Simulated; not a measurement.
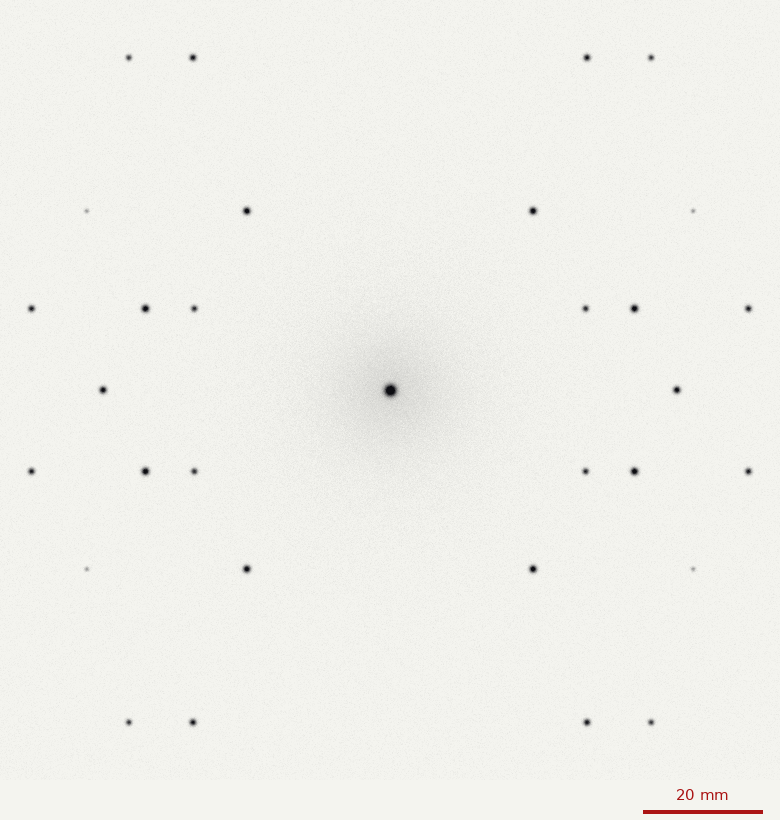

Simulated X-ray rotation photograph: Cu Kα radiation (λ = 1.5418 Å), cylindrical film of radius 57.3 mm unrolled, rotation axis vertical and normal to the beam, kinematic intensities without Lorentz or polarisation factors, the film spanning ±63° about the beam; spots down to d = 1.51 Å.

### What lattice repeat along the rotation axis do the layer lines give?

The first layer line lies 13.7 mm from the equator, so tan ν = 0.240, sin ν = 0.233 and the period is λ/sin ν = 6.61 Å. Further lines follow at 30.2, 56.2 mm.

The crystal is Pt, space group Cmcm (No. 63), a = 2.744 Å, b = 6.608 Å, c = 3.755 Å. Structure: coordinates from a relaxation with DFT, RPBE, plane waves (420 eV) with PAW, scalar-relativistic; the starting structure was generated, so it need not be a known form of this composition.

### About which axis was it rotated?

About [010], whose length in the conventional cell is 6.608 Å. The period alone comes close to that of [201] as well.

Time and hardware: the RPBE relaxation behind this (2 atoms in its input) took 76 s on 2 threads of AMD EPYC 7R13 (Zen 3). Launch command: `dft run input.yaml --threads 2 --pin off --max-ram 5120MiB --backend cpu --events-out ev --progress --plain --runs-dir out`. The host was shared with other jobs. The program was a development build.
